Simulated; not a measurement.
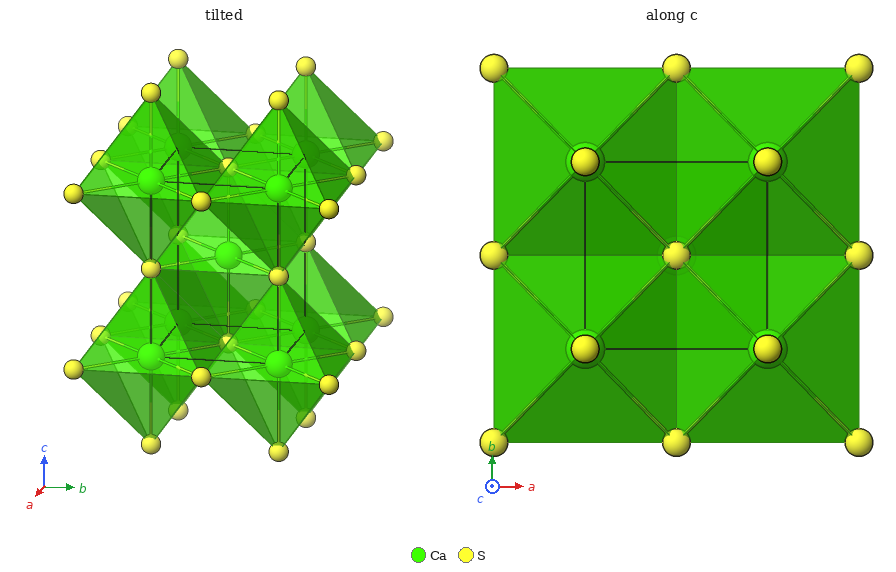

View slightly off an axis and along the c axis, drawn as a polyhedral model. The wireframe shows the conventional unit cell. Some neighbours outside the box are added.

CaS, space group Immm (No. 71), a = 3.977 Å, b = 4.078 Å, c = 5.696 Å, α = 90.00°, β = 90.00°, γ = 90.00°. The structure was taken from a structure type filled with these elements by a generator (whether the compound takes this form wasn't checked). The cell was then strained or its atoms displaced on purpose. It was the input of a calculation with the program.

This one geometry was computed with an electronic-structure code (DFT, plane waves, PAW) at three levels of theory: r2SCAN, PBE and HSE06. It was relaxed with r2SCAN and then strained.

Q: How does the band gap change with the level of theory?

A: PBE: a gap of 2.29 eV, indirect; r2SCAN: a gap of 2.73 eV, indirect; HSE06: a gap of 3.34 eV, indirect.

Q: Collect the results in a table.

A:
| level | cutoff (eV) | k-mesh of the run's cell | gap (eV) | pressure (GPa) |
| --- | --- | --- | --- | --- |
| r2SCAN | 500 | 8×8×8 | 2.73 | 0.0 |
| PBE | 420 | 8×8×8 | 2.29 | 0.5 |
| HSE06 | 420 | 6×6×6 | 3.34 | 0.1 |

Gaps are taken on the k-mesh or band path of each run.

Wall times with 2 atoms in the input: PBE single point, 6.7 s; r2SCAN single point, 12 s; HSE06 single point, 3.5 min. They ran on 2 threads (processor not recorded). Launch command: `dft run input.yaml --threads 2 --pin off --max-ram 2211MiB --backend cpu --events-out ev --progress --plain --runs-dir out`. The times give a sense of scale, and aren't a controlled comparison. The program was a development build.
